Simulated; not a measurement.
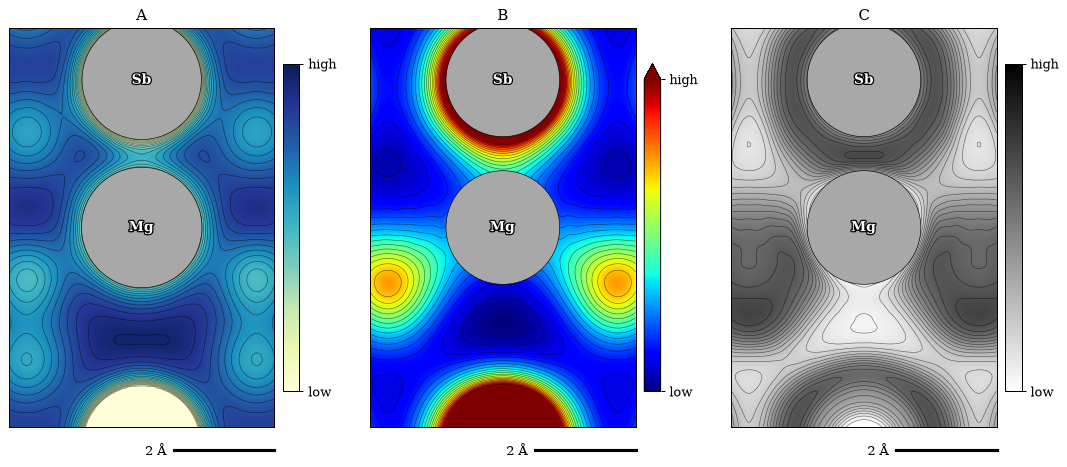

Mg$_{3}$Sb$_{2}$: 3 fields on the (100) plane of the conventional cell, with unlabelled colour scales. Grey discs cover the atomic cores.

Space group P-3m1; started from the CaAl2Si2 prototype, which need not be the ambient phase.

The calculation used an electronic-structure code, DFT, PBE, plane waves, PAW.

**The panels show electron localisation function, electrostatic potential energy of an electron and valence pseudo-density in some order. Assign them.**

Panel A: electrostatic potential energy of an electron (low next to the atoms, rising into the space between them). Panel B: valence pseudo-density. Panel C: electron localisation function. From the grid: Mg–Sb (2.93 Å): ρ at the midpoint is about 0.24 e/Å³, with its minimum of 0.16 e/Å³ about 1.1 Å from Mg; the ELF peaks at about 0.70 in the valence shell of Sb, 1.5 Å from its nucleus, and is about 0.70 at the midpoint.

The PBE band structure behind this (5 atoms in its input) took 5 s (wall time) on 4 threads of Arm Neoverse V1, with a peak memory of 0.53 GiB. The host was shared with other jobs. The program was a development build.
